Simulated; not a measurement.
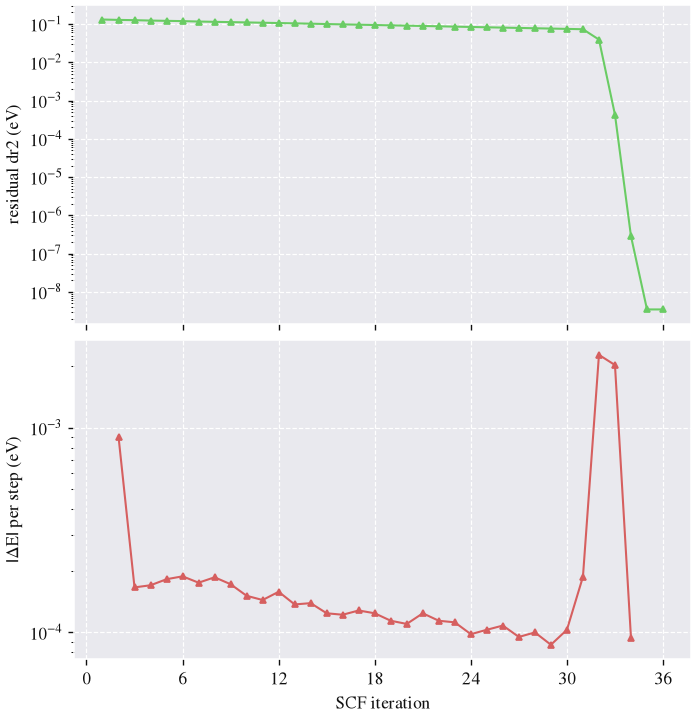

The plot shows the SCF iterations of a calculation: density residual dr2, step-to-step change of the Harris–Foulkes energy. Energy differences below 3 × 10⁻⁶ eV aren't drawn. The starting density is a sum of atomic densities corrected by a trained network.

YbNi2P2 (5 atoms in the cell), run with an electronic-structure code.

```
crystal:
  lattice:
    - [-1.9315142131, 1.9315142131, 4.7010702241]
    - [1.9315142131, -1.9315142131, 4.7010702241]
    - [1.9315142131, 1.9315142131, -4.7010702241]
  atoms:
    - { symbol: Yb, position: [0.0, 0.0, 0.0] }
    - { symbol: Ni, position: [0.75, 0.25, 0.5] }
    - { symbol: Ni, position: [0.25, 0.75, 0.5] }
    - { symbol: P, position: [0.377754494, 0.377754494, 0.0] }
    - { symbol: P, position: [0.622245506, 0.622245506, 0.0] }
basis:
  ecutwfc: 420
kpoints:
  mp_grid: { grid: [12, 12, 12] }
hamiltonian:
  xc: pbe
scf:
  occupations: { method: gaussian, width: 0.05 }
  mixing: { algorithm: anderson, beta: 0.001, ndim: 1 }
  max_iter: 50
output:
  forces: true
  eigenvalues: true
  stress: true
```

Command:
```bash
dft run input.yaml --threads 8 --pin off --max-ram 14336MiB --backend cpu --events-out ev --progress --plain --runs-dir out
```

Question: Was self-consistency reached?

Answer: Converged, in 36 iterations. Up to iteration 31 density mixing fails to converge: the residual only creeps down, by about 2 % a step, and is still near 0.07. After iteration 31 the program gave up density mixing and went on by direct minimisation of the free energy, which closed the SCF.

Question: What is the residual at the start and at the end?

Answer: It starts near 0.1 and ends near 3 × 10⁻⁹ eV.

Question: Is anything amiss with this input?

Answer: The input holds an odd setting (mixing far too weak). The SCF closed; whether the result suffers can't be told from this run alone.

Time and hardware: the run behind this (5 atoms in its input) needed 12 s on 8 threads of AMD EPYC 9R45 (Zen 5), with a peak memory of 1.6 GiB. The host was shared with other jobs. The program was a development build.
